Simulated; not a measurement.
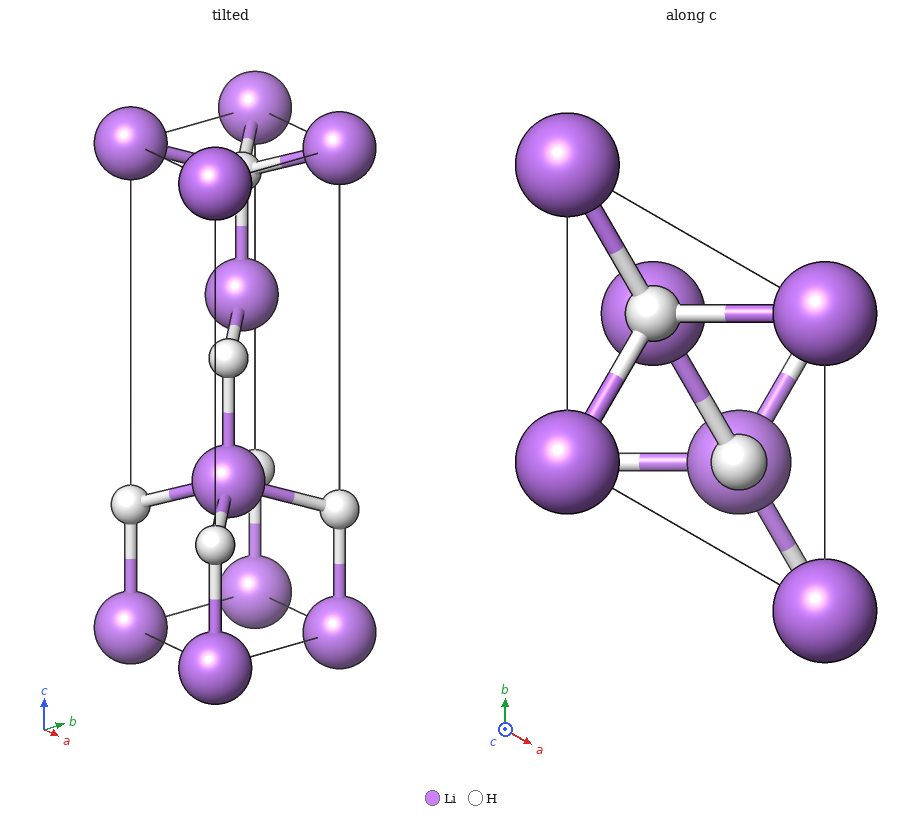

An orthographic ball-and-stick view of the structure, slightly off an axis and along the c axis. The parallelepiped is the conventional unit cell.

LiH, space group R3m (No. 160), a = 3.130 Å, b = 3.130 Å, c = 7.380 Å, α = 90.00°, β = 90.00°, γ = 120.00°. The structure comes from a structure type filled with these elements by a generator (whether the compound takes this form wasn't checked). The cell was then strained or its atoms displaced on purpose. It was the input of a calculation with the program.

This one geometry was computed with an electronic-structure code (DFT, plane waves, PAW) at three levels of theory: PBE, r2SCAN and HSE06. It was relaxed with r2SCAN and then strained.

Q: How does the band gap change with the level of theory?

A: PBE: a gap of 4.07 eV, indirect; r2SCAN: a gap of 4.58 eV, indirect; HSE06: a gap of 5.10 eV, indirect.

Q: Collect the results in a table.

A:
| level | cutoff (eV) | k-mesh of the run's cell | gap (eV) | pressure (GPa) |
| --- | --- | --- | --- | --- |
| PBE | 420 | 10×10×10 | 4.07 | -1.4 |
| r2SCAN | 500 | 10×10×10 | 4.58 | -1.3 |
| HSE06 | 420 | 8×8×8 | 5.10 | -1.7 |

Gaps are taken on the k-mesh, the band path or extra points of each run.

Wall-clock times with 2 atoms in the input: PBE single point, 0.79 s; r2SCAN single point, 1.4 s; HSE06 single point, 17 s. They ran on 4 threads (processor not recorded). This isn't a like-for-like benchmark. The program was a development build.
